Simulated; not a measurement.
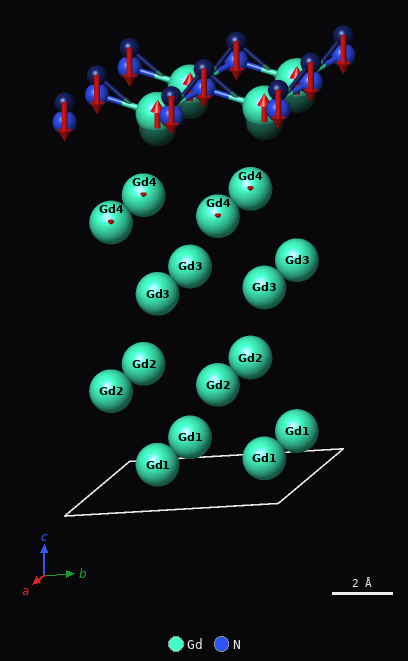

This is a constrained relaxation of a slab of composition Gd5N (cut from the P6_3/mmc phase). The starting structure is drawn faded, the final one solid; red arrows show the displacements, 2 times their true length.

The picture is a ball-and-stick view of the 2 × 2 repeat of the cell, outlined in the plane, without the vacuum, seen slightly off an axis.

The slab is the (0 0 1) face of Gd with N on it. 2 atoms are held fixed.

All numbers below come from an electronic-structure code, DFT PBE+U, scalar-relativistic, plane waves, PAW.

Input
```yaml
crystal:
  lattice:
    - [3.6515676241, 0.0, 0.0]
    - [-1.8257838121, 3.1623503261, 0.0]
    - [0.0, 0.0, 30.7056920173]
  atoms:
    - { symbol: Gd, position: [0.3333333333, 0.6666666667, 0.2768216393], spin: 8.39 }
    - { symbol: Gd, position: [0.6666666667, 0.3333333333, 0.3721271938], spin: 8.23 }
    - { symbol: Gd, position: [0.3333333333, 0.6666666667, 0.4680977266], spin: 8.25 }
    - { symbol: Gd, position: [0.6666666667, 0.3333333333, 0.5641222731], spin: 8.18 }
    - { symbol: Gd, position: [0.3333333333, 0.6666666667, 0.6555707308], spin: 8.34 }
    - { symbol: "N", position: [0.0, 0.0, 0.7089810236], spin: 3.0 }
basis:
  ecutwfc: 420
kpoints:
  mp_grid: { grid: [9, 9, 1] }
hamiltonian:
  xc: pbe
  hubbard: { sites: [{ species: Gd, l: f, u_eff: 6.0 }] }
scf:
  occupations: { method: gaussian, width: 0.1 }
  lower_state_search: "off"
output:
  forces: true
  eigenvalues: true
  populations: true
  write_density: true
  write_potential: true
  elf: true
  volumetric_format: npy
magnetization:
  spin_polarized: true
relax:
  adjacent_minimum: "off"
  f_tol: 0.03
  max_steps: 70
  constraints: [{ sites: [0, 1] }]
efield:
  axis: 3
  dipole_correction: true
  ramp_width: 0.04
```

Launched with:
```bash
dft run input.yaml --threads 4 --pin off --max-ram 10240MiB --backend cpu --events-out ev --progress --plain --runs-dir out
```

**Which element moves most?**

Nitrogen: up to 0.67 Å, against 0.49 Å for gadolinium.

**Describe the change and its energy.**

The atom that moves furthest is N6 (0.67 Å along the normal (−c)). By element the largest moves are N 0.67 Å, Gd 0.49 Å. The cell stays as it was. Some distances before and after: Gd5–N6 2.671 → 2.161 Å, Gd4–Gd5 3.511 → 3.976 Å, Gd3–Gd4 3.625 → 3.545 Å. Bond angles that change, for instance: N6–Gd5–N6 86.2° → 115.3°, Gd5–N6–Gd5 86.2° → 115.3°. Over 5 geometry steps the energy falls by 3.267 eV per cell of the calculation. The largest force component left free by the constraints goes from 4.2 to 0.017 eV/Å. The run may lie on a higher electronic state than the lowest, so the end point isn't shown to be the ground-state structure.

Limits of the set-up: the periodic images lie only 3.7 Å apart, so the values are limited by the cell's size.

The PBE+U relaxation behind this (6 atoms in its input) took 4.5 min of wall time on 4 threads of Arm Neoverse V2, with a peak memory of 1.4 GiB. The host was shared, so the time is rough. The program was a development build.
